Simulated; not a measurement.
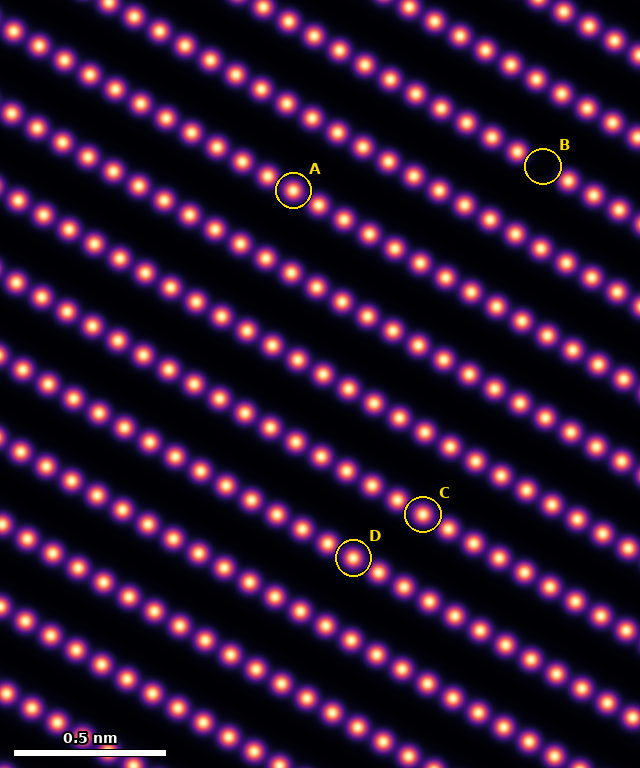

Dark-field STEM-like image of Ag (P6_3/mmc, No. 194) along [310]. Simulated incoherent Z contrast: every atom adds Z^1.7 spread by a probe of 0.50 Å full width; channelling and multiple scattering are left out. The probe carries 25 % of its weight in a tail 2.5 times as wide.

The sample is 1 repeat (7.8 Å) thick. One point defect was put into the perfect crystal, without relaxing the atoms around it. Brightness is counted from the darkest point of the image. Host structure: the input geometry of an electronic-structure calculation (not necessarily at equilibrium); the starting structure was generated, so it need not be a known form of this composition.

Question: Which ringed column holds the defect, and does it scatter more or less than its equals?

Answer: B; it scatters less. The column holds 1 atom (Ag) through the sample, and one Ag atom is missing, so its peak vanishes.

Timing: the calculation behind this (2 atoms in its input) took 15 s (wall time) on one thread of Intel Xeon Platinum 8259CL (Skylake/Cascade Lake). The host was shared, and the program was a development build.
